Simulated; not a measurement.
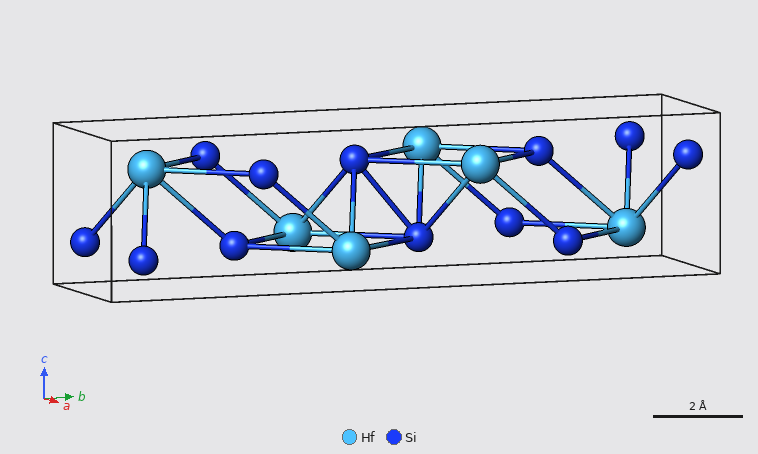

A ball-and-stick picture of a crystal structure, seen slightly off an axis. The wireframe shows the conventional unit cell.

Contacts drawn as bonds: Hf–Si up to 3.47 Å, Si–Si up to 2.58 Å (cut-off distances).

Question: Count the atoms and give the formula.

Answer: HfSi₂. The cell holds 4 Hf, 8 Si, counting shared atoms by their share.

Question: State the lattice type.

Answer: Base-centred orthorhombic.

Question: Identify the space group.

Answer: Cmcm (No. 63), with Hf on 4c, Si on 4c and Si on 4c.

Its origin is a structure type known for this compound. It was relaxed at fixed volume with DFT r2SCAN, scalar-relativistic, plane waves, PAW.

The r2SCAN fixed-volume relaxation behind this (6 atoms in its input) took 69 s (wall time) on 4 threads of Arm Neoverse V2, with a peak memory of 0.87 GiB. The host was shared, so the time is rough. The program was a development build.
